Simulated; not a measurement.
Ga (P6_3/mmc, No. 194): a calculation's starting geometry; the starting structure was generated, so it need not be a known form of this composition.

```xyz
2
Lattice="3.2038 0.0000 0.0000 -1.6019 2.7746 0.0000 0.0000 0.0000 4.9441" Properties=species:S:1:pos:R:3 pbc="T T T"
Ga    0.0000    1.8497    1.2360
Ga    1.6019    0.9249    3.7081
```

What will a dark-field STEM-like image along [201] show? The image is simulated as a sum over atoms of Z^1.7, blurred by a 0.63 Å probe (no channelling). Shot noise was added.

The columns repeat on a centred rectangular net of 1.96 × 5.55 Å (plane group c2mm). All columns are alike (Ga). The shortest distance between visible columns is 1.35 Å in projection. Along the beam the structure repeats every 8.09 Å (by the cell; the image doesn't show it).

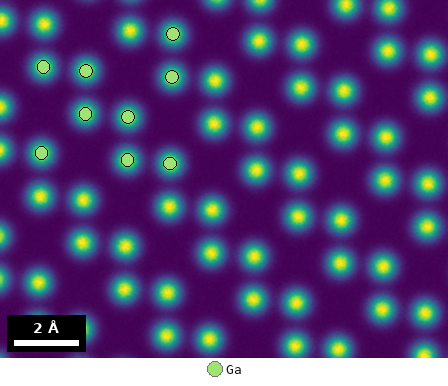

The simulated image, with the columns of the model marked in one corner.

Timing: the run behind this (2 atoms in its input) took 4.5 s of wall time on 2 threads (processor not recorded). The program was a development build.
